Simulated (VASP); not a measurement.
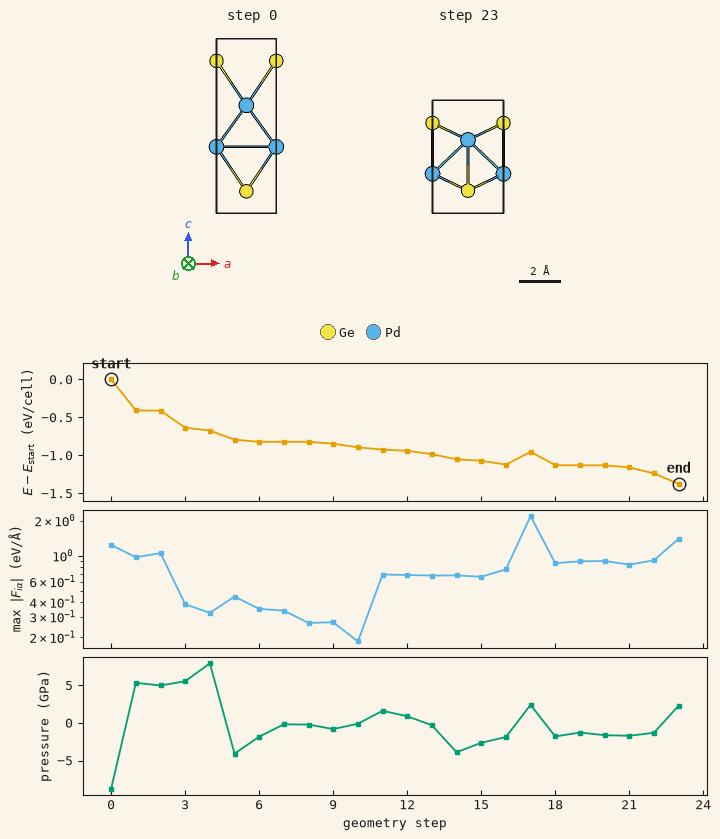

First and last geometry of a relaxation of crystalline GePd (a generated structure, set up in P4/nmm), with the history of the run. Style: ball-and-stick. Shown: the cell of the calculation, along the b axis.

The run lets cell and atoms move.

Method: Kohn-Sham DFT of a periodic cell, PBE, VASP PAW PBE potentials, recommended (VASP 6.6.1).

Input
```
ALGO = Fast ; EDIFF = 1E-4
EDIFFG = -0.08 ; ENCUT = 520
GGA = PE ; IBRION = 2
ISIF = 3 ; ISMEAR = 0
KPAR = 2 ; LASPH = T
LCHARG = F ; LREAL = F
LWAVE = F ; NELM = 60
NSW = 24 ; PREC = Normal
SIGMA = 0.15
```

Command:
```bash
cat potpaw_PBE.64/Ge_d/POTCAR potpaw_PBE.64/Pd/POTCAR > POTCAR
mpirun -np 2 vasp_std > vasp.out
```

Q: What do the curves and the structures tell?

A: The relaxation stopped without meeting its thresholds, so the last structure isn't shown to be converged. The largest moves relative to the cell, 0.41 Å, are those of Ge atoms. By element the largest moves are Ge 0.41 Å, Pd 0.17 Å. The volume changes by −8.5 %, with a = b 2.921 → 3.470 Å (+18.8 %), c 8.541 → 5.535 Å (−35.2 %). Among the contacts that change: Ge–Pd 4.206 → 2.482 Å, Ge–Pd 4.336 → 3.053 Å, Pd–Pd 2.921 → 3.470 Å, Ge–Pd 3.000 → 2.589 Å. New near contacts form: Ge–Pd (4.21 → 2.48 Å). Among the angles between lasting bonds that change: Pd–Ge–Pd 87.0° → 142.8°, Pd–Ge–Pd 58.3° → 84.2°. The space group stays P4/nmm (No. 129). After 23 geometry steps the energy has fallen by 1.374 eV per cell of the calculation. The largest force component goes from 1.2 to 1.4 eV/Å. Pressure: −8.73 GPa at the start and 2.28 GPa at the end. It ran on 2 threads of Intel(R) Xeon(R) Platinum 8488C (Sapphire Rapids) (shared host).

Cost: the PBE cell relaxation behind this (4 atoms in its input) lasted 1.9 min of wall time on 2 MPI ranks of Intel Xeon Platinum 8488C (Sapphire Rapids). The machine was shared with other jobs, which can slow a run.
